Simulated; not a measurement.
Given this structure, the end point of a relaxation with the program, DFT, BLYP, plane waves (420 eV) with PAW, scalar-relativistic; the starting structure was generated, so it need not be a known form of this composition, written in its standard cell:

```
W
1.0
     4.08362    0.00000    0.00000
     0.00000    4.08362    0.00000
     0.00000    0.00000    4.08362
W
4
Direct
  0.00000 0.00000 0.00000
  0.00000 0.50000 0.50000
  0.50000 0.00000 0.50000
  0.50000 0.50000 0.00000
```

### Predict the [110] zone-axis pattern (120 kV, kinematic, B = 1 Å²).

The spots form a centred rectangular net with both shortest vectors at d = 2.36 Å, 70.5° apart. They are -1 1 -1 and -1 1 1. The pattern has symmetry 2mm. The lattice centring (F) removes all reflections that break h + k = 2n, h + l = 2n.

Strongest reflections with d > 0.80 Å, one of each family (|F|² from tabulated Gaussian fits of the electron scattering factors, times a small damping for the curvature of the Ewald sphere):

```json
{"hkl": "1 -1 1", "d (Å)": "2.358", "I (strongest = 100)": "100"}
{"hkl": "0 0 2", "d (Å)": "2.042", "I (strongest = 100)": "77"}
{"hkl": "2 -2 0", "d (Å)": "1.444", "I (strongest = 100)": "36"}
{"hkl": "1 -1 3", "d (Å)": "1.231", "I (strongest = 100)": "24"}
{"hkl": "2 -2 2", "d (Å)": "1.179", "I (strongest = 100)": "21"}
{"hkl": "0 0 4", "d (Å)": "1.021", "I (strongest = 100)": "14"}
```

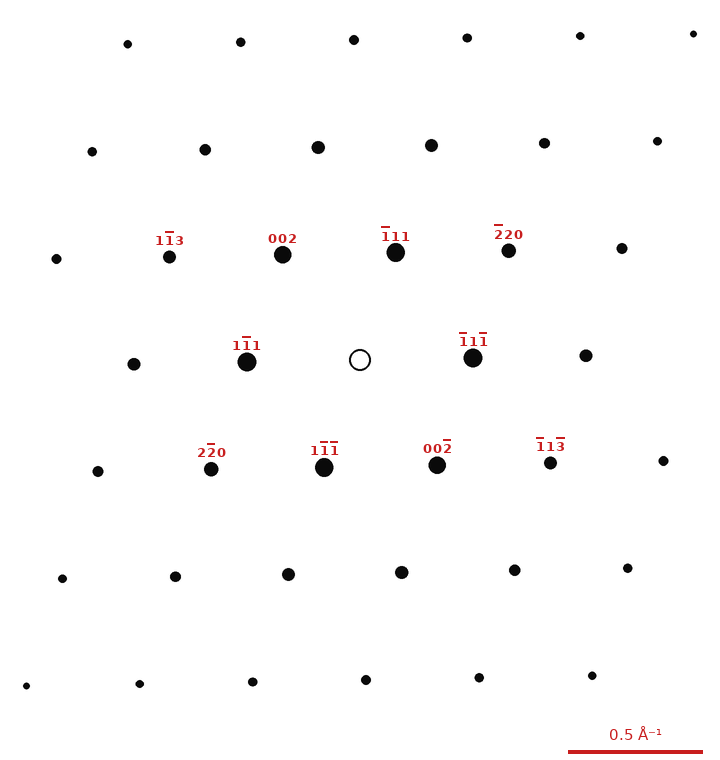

Calculated pattern, seen from the source side with [110] pointing towards the source.

Time and hardware: the BLYP relaxation behind this needed 3.3 s (wall time) on 2 threads of Arm Neoverse V1. The host was shared, so the time is rough. The program was a development build.
